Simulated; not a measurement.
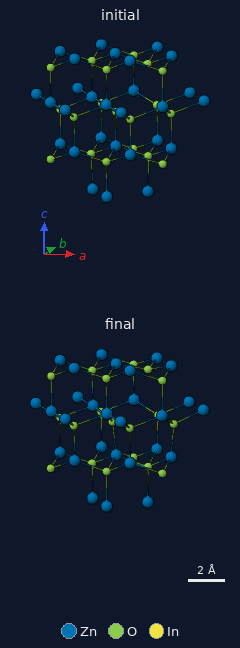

The structure of a defect cell of composition Zn46O48In before (top) and after (bottom) a relaxation, at one scale.

The picture is a ball-and-stick view of the atoms within 5.0 Å of the atom that moves most (axes of the cell of the calculation (origin shifted)), seen slightly off an axis.

Theory: DFT, PBEsol, PAW, plane waves. Set-up: plane-wave cutoff 420 eV; k-point mesh 1 × 1 × 1; mesh shifted by (0.25, 0.25, 0.25); collinear spin; atoms relaxed in a fixed cell; force threshold 0.03 eV/Å; at most 80 steps.

Question: Summarise the run.

Answer: An O atom moves most: 0.21 Å roughly along [−3 −1 −1]. Largest moves by element: O 0.21 Å, Zn 0.11 Å, In 0.04 Å. The cell doesn't change. Near-neighbour distances that change, for instance: O–Zn 1.995 → 1.881 Å, O–Zn 1.975 → 1.880 Å, O–Zn 1.882 → 1.966 Å, O–Zn 2.037 → 1.973 Å. Among the angles between lasting bonds that change: O–Zn–O 108.2° → 118.3°, Zn–O–Zn 107.6° → 115.8°, Zn–O–Zn 107.3° → 115.3°. After 4 geometry steps the energy has fallen by 2.129 eV per cell of the calculation. The largest force component goes from 2.3 to 0.015 eV/Å.

Cost: the PBEsol relaxation behind this (95 atoms in its input) took 11 s on one NVIDIA GB200 GPU, with 8 threads of Arm Neoverse V2. The command was `dft run in.yaml --threads 8 --pin off --max-ram 118750MiB --runs-dir r --events-out ev --progress --plain --backend cuda --devices 0, --max-vram 170GiB`. The host was shared with other jobs. The program was a development build.
